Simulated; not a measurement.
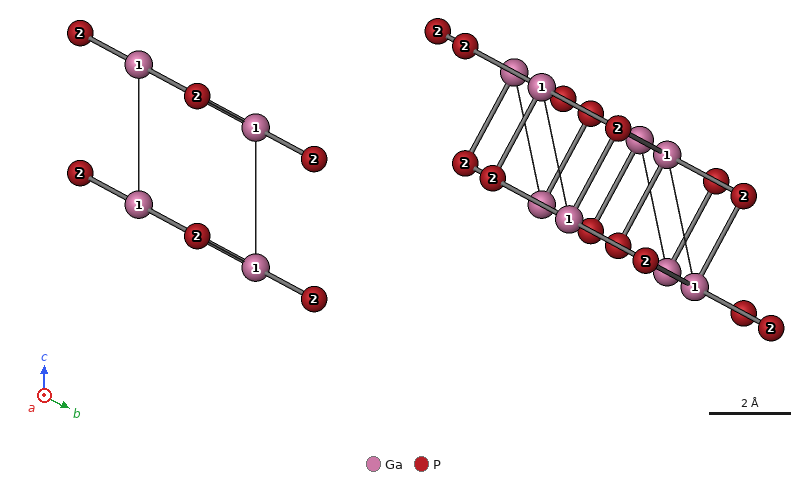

Two geometries of solid GaP (a generated structure, set up in I4/mmm) (coarse preliminary run), drawn at one scale. One is the start of a relaxation, the other its converged end. Style: ball-and-stick. Shown: the cell of the calculation, along the a axis.

Level of theory: DFT PBE, scalar-relativistic, plane waves, PAW. (plane-wave cutoff 420 eV; k-point mesh 6 × 6 × 6; occupations gaussian; smearing width 0.1 eV; no spin polarisation; cell and atoms relaxed; force threshold 0.04 eV/Å; at most 70 steps)

Which geometry has the lower energy?

The right one is the relaxed one. The energy falls by 1300 meV per atom in 9 accepted moves (11 points after the start). All forces vanish by symmetry, so only the cell relaxes. The pressure goes from 29.74 to 0.02 GPa. The SCF was repeated twice at an unchanged geometry on a basis and grid sized afresh for the cell, which shifted the energy by 25.7 meV per atom at most. The atoms keep their places relative to the cell (all moves are under 0.005 Å). The drawn cell changes as follows: a = b = c 3.655 → 3.646 Å (−0.3 %), α 106.9° → 119.9°, β 106.9° → 119.9°, γ 114.8° → 90.1°; the volume changes by −8.1 %. Some distances before and after: Ga1–P2 1.969 → 2.576 Å, Ga1–P2 (another image) 3.080 → 2.581 Å. The space group, which depends on the tolerance, stays I4/mmm (No. 139). The run took 38 s on 1 thread of AMD EPYC (Zen 3) (shared host), peak memory 0.33 GiB.
